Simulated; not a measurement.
# Run report: Cu, geometry relaxation

System: Cu (P6₃/mmc, 2 atoms in the cell).
Method: DFT PBE, scalar-relativistic, plane waves, PAW, no spin polarisation.

The structure was made by a generator, so it may or may not be a known phase. Figures and captions count atoms from 1; the log counts them from 0 in places.

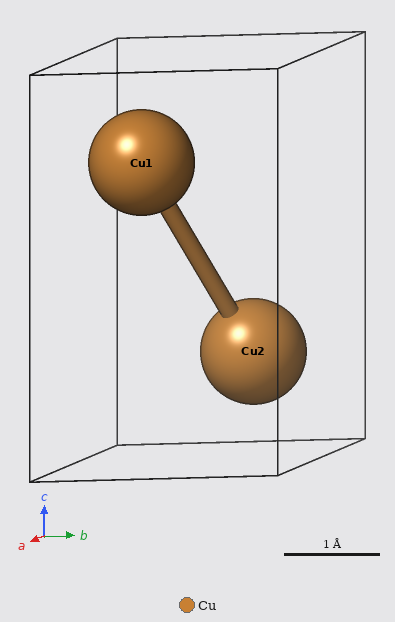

Figure 1. The starting structure (ball-and-stick view of the cell of the calculation, seen slightly off an axis; atoms are numbered from 1 in the order of the input). An atom can appear more than once, as a periodic image. Near neighbours in the periodic cell (some may lie outside the picture): Cu has 12 Cu at 2.65 Å.

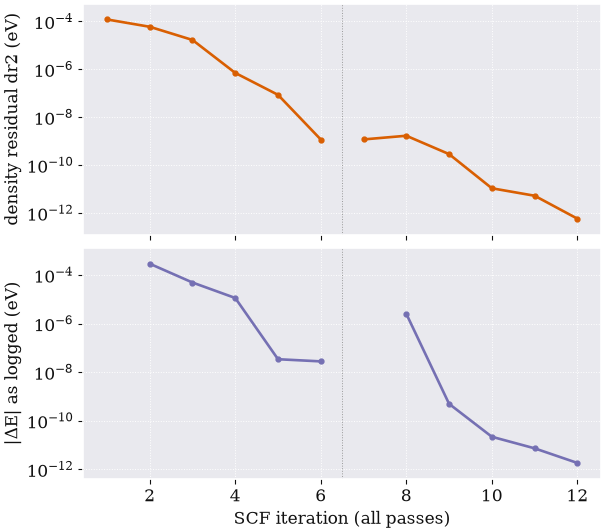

Figure 2. Convergence of the self-consistent field: density residual dr2 and size of the energy change against the SCF iteration. The dotted lines part the SCF passes of the relaxation: geometry steps, rejected trials and re-solves on a re-selected basis. The passes take 6 and 6 iterations.

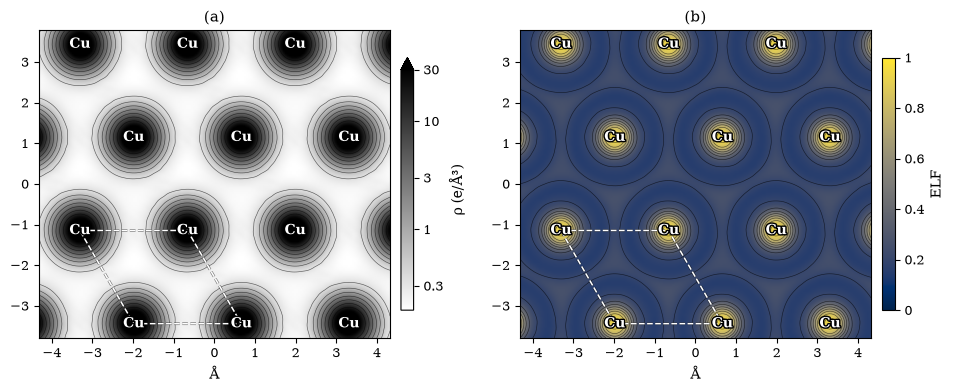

Figure 3. (a) valence pseudo-density; (b) electron localisation function on the (001) plane of the conventional cell. Cu–Cu (2.65 Å): ρ at the midpoint is about 0.24 e/Å³; the ELF is about 0.20 at the midpoint (no shared electron pair). Away from the nuclei the density in this plane falls to 0.18 e/Å³ at its lowest. The strong features right at Cu lie inside the PAW spheres (semicore, d or f shells) and say nothing about bonding. Core electrons are frozen (PAW), so the fields are smoothed inside the atomic spheres.

The input and output of the run follow.

### Input file
```yaml
crystal:
  lattice:
    - [2.6477726613, 0.0, 0.0]
    - [-1.3238863307, 2.2930383881, 0.0]
    - [0.0, 0.0, 4.3368865126]
  atoms:
    - { symbol: Cu, position: [0.6666666667, 0.3333333333, 0.75] }
    - { symbol: Cu, position: [0.3333333333, 0.6666666667, 0.25] }
basis:
  ecutwfc: 420
kpoints:
  mp_grid: { grid: [24, 24, 14] }
hamiltonian:
  xc: pbe
scf:
  occupations: { method: gaussian, width: 0.1 }
output:
  forces: true
  stress: true
  eigenvalues: true
  write_density: true
  write_potential: true
  elf: true
  volumetric_format: npy
relax:
  adjacent_minimum: "off"
  f_tol: 0.01
  max_steps: 30
  cell: { stress_tol: 0.1, fix: [volume] }
```

Run as:
```bash
dft run input.yaml --threads 1 --pin off --max-ram 2560MiB --backend cpu --events-out ev --progress --plain --runs-dir out
```

### Log
```
Engine: dft, x86_64-unknown-linux-gnu
Pseudopotentials: kind: paw
Pseudopotential: Cu, paw, valence charge 19, recommended cutoff 420 eV (normal), Cu.paw
Functional definition: PBE
  parameter kappa = 0.804
  parameter beta = 0.06672455060314922
  exchange = pbe_x(kappa = kappa, mu = beta*pi^2/3)
  correlation = pbe_c(beta = beta)
Crystal: 2 atoms, lattice volume = 26.331 Å³
Basis set: ecut = 420 eV, 537 PW (Γ), exchange–correlation on 36×36×60 points (8 copies of the dense FFT grid, shifted against one another)
Bands: 23, of which v1, the nominal top of the filled ones, is band 19 counted from 1 (18 counted from 0)
Symmetry: 24 space group operations
Space group: P63/mmc (ITA 194), of the structure as read, at distance tolerance 3.0e-5 Å
k-points: 488 of 8064
Non-local potential: Cu, projectors of the file, l = 0: 3, l = 1: 2, l = 2: 3, l = 3: 1
PAW form: soft (Blöchl's): semilocal exchange-correlation on the pseudo side does not see the compensation charge
PAW one-centre angular grid: Cu, 590 points (default); XC on 64 Gauss nodes
Initial density: superposition of atomic densities (neutral atoms: chi_scale 0, normalization atom), corrected by the library's trained network
Initial wavefunctions: pseudopotential atomic-orbital guess
Functional: x = pbe(κ = 0.804, μ = 0.2195149727645171), c = pbe(β = 0.06672455060314922)
SCF iter   1: F=—  HF=-13250.247467 eV  |F-HF|=—  |Δ(HF+E_count)|=         —  Δρ=1.14e-3  dr2=1.20e-4  ethr=1.77e-3  ⟨swp⟩=4.6  Hψ=40952  notcnv=0
preconditioner: auto → Kerker (q_TF=auto, 2.900 Å⁻¹)  [metal: Δε(μ)=0.002 eV  Ē_g=9.956 eV  σ=0.100 eV  W_gap=0.01  n_scr=10 (ndim 8)  ℏωp=33.9 eV  f_vac=0.000  D(μ)=0.70/eV (n_scr^D=2)]
SCF iter   2: F=—  HF=-13250.247758 eV  |F-HF|=—  |Δ(HF+E_count)|=   2.91e-4  Δρ=7.17e-4  dr2=5.93e-5  ethr=3.15e-7  ⟨swp⟩=3.2  Hψ=28106  notcnv=0
SCF iter   3: F=—  HF=-13250.247807 eV  |F-HF|=—  |Δ(HF+E_count)|=   4.90e-5  Δρ=3.59e-4  dr2=1.67e-5  ethr=1.56e-7  ⟨swp⟩=2.7  Hψ=16065  notcnv=0
SCF iter   4: F=—  HF=-13250.247818 eV  |F-HF|=—  |Δ(HF+E_count)|=   1.13e-5  Δρ=5.46e-5  dr2=7.04e-7  ethr=4.41e-8  ⟨swp⟩=2.3  Hψ=15970  notcnv=0
iter 5 did not close the SCF: its close was put off for the readings that it lacked (scf_convergence_deferred on its scf_iter line)
SCF iter   5: F=-13250.247818 eV  HF=-13250.247818 eV  |F-HF|=2.19e-8  |Δ(HF+E_count)|=   3.40e-8  Δρ=2.08e-5  dr2=8.56e-8  ethr=1.85e-9  ⟨swp⟩=1.0  Hψ=11204  notcnv=0
SCF iter   6: F=-13250.247818 eV  HF=-13250.247818 eV  |F-HF|=4.47e-10  |Δ(HF+E_count)|=   2.77e-8  Δρ=3.01e-6  dr2=1.17e-9  ethr=2.25e-10  ⟨swp⟩=6.1  Hψ=70142  notcnv=0
SCF 1 converged in 6 iterations: F = -13250.247818 eV  dr2 = 1.17e-9
  greatest PAW one-centre occupation: 1.000 electrons in one spin orbital (limit 2), on the Cu atom at site 1 (counted from 0), in its partial waves of l = 0
relax step   1: F+E_penalty+E_count = -13250.24781808 eV  Δ(F+E_penalty+E_count) = +0.000e0 eV  max|allowed force component| = 8.095e-18 eV/Å  Δτ_max = 0.0000 Å  P = -10.450 GPa  Ω = 26.331 Å³  fix = [volume]  reactions: volume -10.450 GPa  (6 SCF iters, dr2 threshold 1.00e-7 eV, accepted)
Initial density: handed on by an earlier stage of this run
Initial wavefunctions: pseudopotential atomic-orbital guess (no wavefunctions were taken with the density)
iter 1 solved again at ethr=2.39e-10 eV; its pass at ethr=3.10e-3 eV (dr2=9.09e-8 eV) is discarded
SCF iter   1: F=—  HF=-13250.247816 eV  |F-HF|=—  |Δ(HF+E_count)|=         —  Δρ=3.00e-6  dr2=1.18e-9  ethr=2.39e-10  ⟨swp⟩=4.1  Hψ=84154  notcnv=0
preconditioner: auto → Kerker (q_TF=auto, 2.900 Å⁻¹)  [metal: Δε(μ)=0.002 eV  Ē_g=9.958 eV  σ=0.100 eV  W_gap=0.01  n_scr=10 (ndim 8)  ℏωp=33.9 eV  f_vac=0.000  D(μ)=0.70/eV (n_scr^D=2)]
SCF iter   2: F=—  HF=-13250.247818 eV  |F-HF|=—  |Δ(HF+E_count)|=   2.52e-6  Δρ=3.60e-6  dr2=1.68e-9  ethr=3.12e-12  ⟨swp⟩=2.0  Hψ=20540  notcnv=0
SCF iter   3: F=—  HF=-13250.247818 eV  |F-HF|=—  |Δ(HF+E_count)|=  4.95e-10  Δρ=1.34e-6  dr2=2.88e-10  ethr=3.12e-12  ⟨swp⟩=2.0  Hψ=16525  notcnv=0
iter 4 did not close the SCF: its close was put off for the readings that it lacked (scf_convergence_deferred on its scf_iter line)
SCF iter   4: F=-13250.247818 eV  HF=-13250.247818 eV  |F-HF|=1.82e-12  |Δ(HF+E_count)|=  2.18e-11  Δρ=2.25e-7  dr2=1.08e-11  ethr=1.00e-12  ⟨swp⟩=2.0  Hψ=16556  notcnv=0
iter 5 did not close the SCF: its close was put off for the readings that it lacked (scf_convergence_deferred on its scf_iter line)
SCF iter   5: F=-13250.247818 eV  HF=-13250.247818 eV  |F-HF|=1.82e-12  |Δ(HF+E_count)|=  7.28e-12  Δρ=1.45e-7  dr2=5.27e-12  ethr=1.00e-12  ⟨swp⟩=1.0  Hψ=11224  notcnv=0
SCF iter   6: F=-13250.247818 eV  HF=-13250.247818 eV  |F-HF|=1.82e-12  |Δ(HF+E_count)|=  1.82e-12  Δρ=5.09e-8  dr2=5.82e-13  ethr=1.00e-12  ⟨swp⟩=3.1  Hψ=43180  notcnv=0
SCF 2 converged in 6 iterations: F = -13250.247818 eV  dr2 = 5.82e-13
relax step   2: F+E_penalty+E_count = -13250.24781808 eV  Δ(F+E_penalty+E_count) = -1.417e-9 eV  max|allowed force component| = 1.041e-17 eV/Å  Δτ_max = 0.0000 Å  P = -10.451 GPa  Ω = 26.331 Å³  fix = [volume]  reactions: volume -10.451 GPa  stress off target by 8.51e-2 GPa on what of the cell is left free  SCF on the basis re-selected at this cell (its energy is not comparable with the rows above)  (6 SCF iters)
basis re-selected at this cell: Δ(F+E_penalty+E_count) = -1.417e-9 eV, ΔP = -0.000 GPa vs the last step (what re-selecting the basis moved, of the pressure what is left beyond the Pulay correction that the steps carried, after the strain that the cell walked since its last selection, with what the two solves' SCF thresholds leave and, on support functions, any second-order correction that the steps lacked; it is no measure of the basis error at this ecutwfc). This SCF's stress stands 8.51e-2 GPa from its target on what of the cell is left free (relax.cell.stress_tol is 1.00e-1 GPa) and its largest allowed force component is 1.04e-17 eV/Å (relax.f_tol is 1.00e-2 eV/Å): within both
SCF converged after 6 iterations
Free energy (F): -13250.247818 eV
Harris-Foulkes:  -13250.247818 eV  (|F-HF|=1.82e-12)
Internal energy: -13250.244301 eV  (E = F + TS)
E sigma→0 (E₀):  -13250.246060 eV
Entropy (-TS):   -0.003517 eV (-1.758 meV/atom)
Fermi energy:    14.551427 eV
--- Per-component energies (eV) ---
  E_band       = -791.868739
  E_kinetic    = 597.485871
  E_local      = -8498.282352  (includes V_loc(G=0)·N_el)
  E_nonlocal   = 782.736860
  E_hartree    = 3732.236263
  E_xc         = -177.290081
  E_vxc        = -228.651066  (∫ρ·V_xc dr)
  E_paw        = -3328.923110  (= ΣΔE_a)
  E_vpaw       = -909.631076  (= ΣTr[D̂ρ^β])
  E_aug_tail   = 0.000550  (compensation charges beyond the density's cutoff)
  E_ewald      = -6358.208302
  E_smearing   = -0.003517  (= −TS)
  E_closure    = -0.000000  (closes the sum)
  Σ components = -13250.247818   (vs F -13250.247818, Δ=0.00e0)
--- Forces (eV/Å), atoms counted from 1 ---
  atom   1  Cu     0.00000000    -0.00000000     0.00000000
  atom   2  Cu    -0.00000000     0.00000000    -0.00000000
  max |Σ_I F_I| component: 2.31e-18 eV/Å
--- Stress (GPa, compression-positive) ---
      -10.493047       0.000000      -0.000000
        0.000000     -10.493047      -0.000000
       -0.000000      -0.000000     -10.365438
  P = ⅓ Tr σ = -10.4505 GPa (-104.505 kbar)
--- Band table (eV; the first three rows and the last of 488) ---
  k-point 0: bands = ["-97.7600", "-97.7522", "-55.1624", "-55.1068", "-55.1068", "-55.0963", "-55.0963", "-55.0936", "5.9447", "10.0350", "11.8542", "11.9163", "11.9163", "12.0897", "12.0897", "12.3415", "12.3415", "12.9738", "12.9738", "13.7920", "17.7518", "34.6367", "34.6367"]
  k-point 1: bands = ["-97.7599", "-97.7523", "-55.1616", "-55.1067", "-55.1067", "-55.0964", "-55.0964", "-55.0945", "5.9876", "10.0070", "11.8466", "11.9084", "11.9084", "12.0820", "12.0820", "12.3596", "12.3596", "12.9716", "12.9716", "13.5510", "18.1050", "34.6796", "34.6796"]
  k-point 2: bands = ["-97.7596", "-97.7525", "-55.1590", "-55.1063", "-55.1063", "-55.0970", "-55.0968", "-55.0968", "6.1160", "9.9119", "11.8248", "11.8899", "11.8899", "12.0604", "12.0604", "12.4084", "12.4084", "12.9641", "12.9641", "13.0225", "18.9810", "34.7197", "34.8080"]
  k-point 487: bands = ["-97.7500", "-97.7500", "-55.1515", "-55.1515", "-55.1392", "-55.1392", "-55.1089", "-55.1089", "11.1042", "11.1042", "11.2244", "11.2244", "11.6563", "11.6563", "12.3354", "12.3354", "12.9979", "12.9979", "18.3602", "18.3602", "19.7449", "19.7449", "20.6466"]
--- Relaxed structure (1 steps of the walk, 1 accepted, 1 SCFs on fresh bases) ---
  F+E_penalty+E_count = -13250.24781808 eV   max|allowed force component| = 1.041e-17 eV/Å   (the final SCF, on the basis selected at the relaxed cell)
  cell:  # Å, volume = 26.3312 Å³
    - [2.6477726612816803, 2.886754258045729e-11, 0.0]
    - [-1.3238863306658402, 2.293038388101431, 0.0]
    - [0.0, 0.0, 4.3368865126]
  atoms:
    - { symbol: Cu, position: [0.6666666666666666, 0.3333333333333333, 0.7500000000000001] }
    - { symbol: Cu, position: [0.33333333333333337, 0.6666666666666666, 0.25000000000000006] }
```

### Trajectory as extended XYZ (Å, eV, eV/Å), 2 frames, from step=1 to step=2
```
2
Lattice="2.6478 0.0000 0.0000 -1.3239 2.2930 0.0000 0.0000 0.0000 4.3369" Properties=species:S:1:pos:R:3:forces:R:3 step=1 energy=-13250.24782 pressure_GPa=-10.45
Cu    1.3239    0.7643    3.2527    0.0000   0.0000   0.0000
Cu    0.0000    1.5287    1.0842    0.0000   0.0000   0.0000
2
Lattice="2.6478 0.0000 0.0000 -1.3239 2.2930 0.0000 0.0000 0.0000 4.3369" Properties=species:S:1:pos:R:3:forces:R:3 step=2 energy=-13250.24782 pressure_GPa=-10.45
Cu    1.3239    0.7643    3.2527    0.0000   0.0000   0.0000
Cu    0.0000    1.5287    1.0842    0.0000   0.0000   0.0000
```

### Key numbers

| quantity | value |
| --- | --- |
| outcome | converged |
| space group (tolerance 0.01 Å) | P6₃/mmc (194) |
| electrons treated | 38 |
| free energy | −13250.2478 eV |
| Fermi energy | 14.551 eV |
| gap on the k-point mesh | none (metallic) |
| pressure | −10.45 GPa |
| final volume | 26.33 Å³ |
| largest force (length of the vector) at the end | under 0.001 eV/Å |
| final cell | a = 2.648 Å, b = 2.648 Å, c = 4.337 Å, α = 90.00°, β = 90.00°, γ = 120.00° |
| hardware | 1 thread of Intel Xeon @ 2.50GHz (Skylake/Cascade Lake), 189 GiB of memory available, shared host |
| wall time | 69 s |
| peak memory | 0.55 GiB |

### Notes

The cell is under a tension of 10.5 GPa at this level, so it is not at its equilibrium volume.
